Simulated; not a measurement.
System: Mn, space group Im-3m (No. 229).

The given structure:
```
CELL_PARAMETERS angstrom
-1.40509 1.40509 1.40509
1.40509 -1.40509 1.40509
1.40509 1.40509 -1.40509
ATOMIC_POSITIONS crystal
Mn 0.00000 0.00000 0.00000
```

One of the inputs:
```
crystal:
  lattice:
    - [-1.3861024686, 1.3861024686, 1.3861024686]
    - [1.3861024686, -1.3861024686, 1.3861024686]
    - [1.3861024686, 1.3861024686, -1.3861024686]
  atoms:
    - { symbol: Mn, position: [0.0, 0.0, 0.0], spin: -0.899 }
hamiltonian:
  xc: revpbe
  pseudopotentials:
    kind: paw
    paw:
      Mn: "pseudopotentials/Mn.paw"
basis:
  ecutwfc: 420
  fft_grid_basis: typed
kpoints:
  mp_grid: { grid: [18, 18, 18], shift: [0, 0, 0] }
magnetization:
  spin_polarized: true
scf:
  occupations: { method: fermi_dirac, width: 0.05 }
  lower_state_search: "off"
output:
  stress: true
  write_density: true
  write_potential: true
  elf: true
  volumetric_format: npy
```

Method: plane-wave DFT, scalar-relativistic PAW made under PBE with cores redone for the functional, no dispersion; the given relaxed cell is scaled uniformly, energy at zero smearing counts from the unscaled cell, pressure at the given Fermi-Dirac smearing is positive in compression. Level: revPBE, spin-polarised. The state reached is ferromagnetic.

```tsv
setting	value
wave cutoff	420 eV
smearing width	0.05 eV
k mesh	18×18×18
```

V(given) is 11.10 Å³/atom.

What does the calculation give for the energy change per atom and pressure against V/V(given)? The V/V(given) takes the values 0.88, 0.92, 0.96, 1.00, 1.04, 1.08, 1.12.

A third-order Birch–Murnaghan fit gives V0 = 11.11 Å³/atom, B0 = 228 GPa and B′ = 4.5. The energy change per atom is 148 meV at V/V(given) 0.88 and 90 meV at 1.12; the lowest computed point is at V/V(given) 1.00 (0 meV). The pressure falls from 40.04 GPa at V/V(given) 0.88 to −19.93 GPa at 1.12, and changes sign near 1.00.

| V/V(given) | energy change per atom (meV) | pressure (GPa) |
| --- | --- | --- |
| 0.88 | 148 | 40.04 |
| 0.92 | 61 | 23.54 |
| 0.96 | 14 | 10.60 |
| 1.00 | 0 | 0.53 |
| 1.04 | 11 | −7.69 |
| 1.08 | 42 | −14.39 |
| 1.12 | 90 | −19.93 |

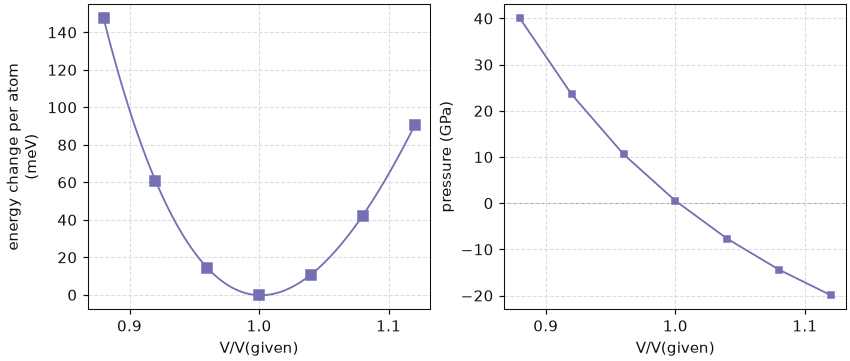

Keep in mind: search for a lower magnetic state is off.

Time and hardware: 7 timed runs behind this (revPBE equation of state) needed 2.8 to 4.6 s of wall time each (median 3.2 s), on 2 threads (processor not recorded). The program was a development build.
